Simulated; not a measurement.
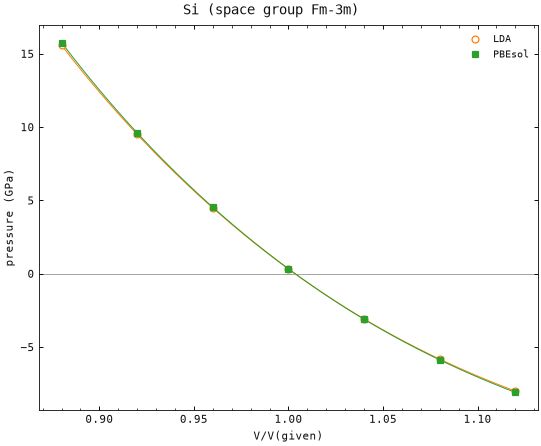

Plotted: pressure against V/V(given), with one curve for each functional, for Si (space group Fm-3m).

Computed with an electronic-structure code: plane-wave DFT, scalar-relativistic PAW made under PBE with cores redone for the functional, no dispersion; the given relaxed cell is scaled uniformly, energy at zero smearing counts from the unscaled cell, pressure at the given Fermi-Dirac smearing is positive in compression. All runs: no spin polarisation.

```csv
setting,value
wave cutoff,420 eV
smearing width,0.1 eV
k mesh,16×16×16
```

V(given) differs: LDA 13.88 Å³/atom, PBEsol 14.03 Å³/atom.

For LDA: what does the pressure do across the range?

Answer. It falls from 15.56 GPa at V/V(given) 0.88 to −8.02 GPa at 1.12, and changes sign near 1.00.

For PBEsol: how does the pressure vary with V/V(given)?

Answer. It falls from 15.75 GPa at V/V(given) 0.88 to −8.11 GPa at 1.12, and changes sign near 1.00.

Cost: 14 timed runs behind this took 0.43 to 0.86 s of wall time each (median 0.64 s), on 2 threads of Arm Neoverse V1 or Arm Neoverse V2. The hosts were shared, so the times are rough. The program was a development build.
